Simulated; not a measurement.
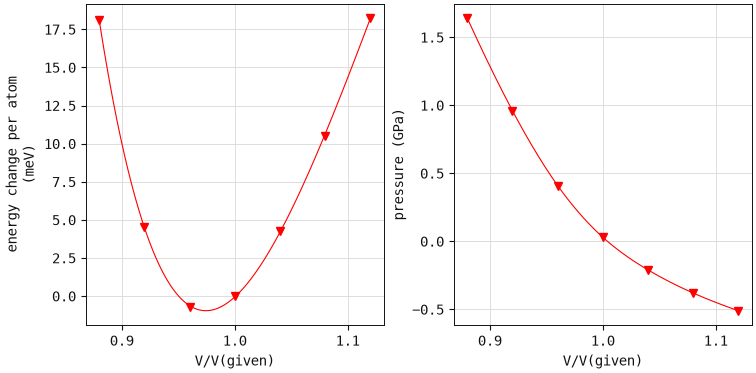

Plotted: energy change per atom and pressure against V/V(given) for Y, space group Fd-3m (No. 227).

Cell as given: a = 5.014 Å, b = 5.014 Å, c = 5.014 Å, α = 60.00°, β = 60.00°, γ = 60.00°; 2 atoms.

How it was computed, with an electronic-structure code: plane-wave DFT, scalar-relativistic PAW made under PBE with cores redone for the functional, no dispersion; the given relaxed cell is scaled uniformly, energy at zero smearing counts from the unscaled cell, pressure at the given Fermi-Dirac smearing is positive in compression. Level: PBE, no spin polarisation.

wave cutoff 420 eV; smearing width 0.1 eV; k mesh 13×13×13.

V(given) is 44.57 Å³/atom; the printed pressures vanish at a volume slightly off the minimum of the energy fit, as a finite basis (Pulay stress) and smearing make them.

> How stiff is the solid, and where is its volume at rest?

A third-order Birch–Murnaghan fit gives V0 = 43.43 Å³/atom, B0 = 10.6 GPa.

> How does the pressure vary with V/V(given)?

It falls from 1.64 GPa at V/V(given) 0.88 to −0.51 GPa at 1.12, and changes sign near 1.00.

Timing: 7 timed runs behind this (PBE equation of state; inputs of 2 atoms) took 10 to 12 s of wall time each (median 11 s), on one thread (processor not recorded). The program was a development build.
